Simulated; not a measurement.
System: RbVCl₃, space group Pm-3m (No. 221) (cell built by us, not taken from a database).

The given structure:
```
CELL_PARAMETERS angstrom
5.02515 0.00000 0.00000
0.00000 5.02515 0.00000
0.00000 0.00000 5.02515
ATOMIC_POSITIONS crystal
Rb 0.00000 0.00000 0.00000
V 0.50000 0.50000 0.50000
Cl 0.50000 0.50000 0.00000
Cl 0.50000 0.00000 0.50000
Cl 0.00000 0.50000 0.50000
```

Input of one of the runs behind the figure:
```
crystal:
  lattice:
    - [5.0251470771, 0.0, 0.0]
    - [0.0, 5.0251470771, 0.0]
    - [0.0, 0.0, 5.0251470771]
  atoms:
    - { symbol: Rb, position: [0.0, 0.0, 0.0] }
    - { symbol: V, position: [0.5, 0.5, 0.5], spin: 3.0 }
    - { symbol: Cl, position: [0.5, 0.5, 0.0] }
    - { symbol: Cl, position: [0.5, 0.0, 0.5] }
    - { symbol: Cl, position: [0.0, 0.5, 0.5] }
basis:
  ecutwfc: 420
kpoints:
  mp_grid: { grid: [8, 8, 8] }
hamiltonian:
  xc: pbe
scf:
  occupations: { method: gaussian, width: 0.02 }
output:
  forces: true
  stress: true
  eigenvalues: true
  populations: true
magnetization:
  spin_polarized: true
relax:
  adjacent_minimum: "off"
  f_tol: 0.01
  max_steps: 60
  cell: { stress_tol: 0.05 }
```

Run as:
```bash
dft run input.yaml --threads 1 --pin off --max-ram 2560MiB --backend cpu --events-out ev --progress --plain --runs-dir out
```

Computed with an electronic-structure code: several magnetic starts of one crystal ranked with cell and atoms relaxed in each order, signs over the magnetic atoms (u up, d down), a propagation vector with a half doubling the cell with reversed moments; plane-wave DFT of a periodic cell. Level: PBE.

- cell charge: 0 e
- exact exchange fraction: 0
- dispersion correction: none
- potentials: PAW default
- wave cutoff: 420 eV
- k mesh: 8x8x8
- k shift: none
- occupation rule: Gaussian
- occupation width: 0.02 eV

The k mesh is that of the cell as given; doubled cells use half as many points along the doubled vectors; key: 1 = non-magnetic; 2 = ferromagnetic; 3 = antiferromagnetic doubled q=(1/2 1/2 1/2).

What does the calculation give for the energy above the lowest of each magnetic start?

Among these starts the lowest is no. 3; the next, no. 2, is 17 meV/atom higher.

```json
{"magnetic start": "no. 1", "energy above the lowest (meV/atom)": "278", "largest site moment (μB)": "0.000", "final order": "non-magnetic"}
{"magnetic start": "no. 2", "energy above the lowest (meV/atom)": "17", "largest site moment (μB)": "2.455", "final order": "ferromagnetic"}
{"magnetic start": "no. 3", "energy above the lowest (meV/atom)": "0", "largest site moment (μB)": "2.419", "final order": "antiferromagnetic"}
```

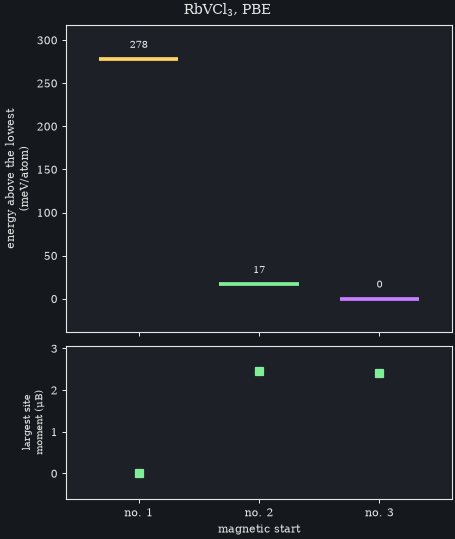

Cost: 3 timed runs behind this (PBE cell relaxation; inputs of 5 to 10 atoms) took 40 s to 1.9 min of wall time each, on one thread of Arm Neoverse V1. The hosts were shared, so the times are rough. The program was a development build.
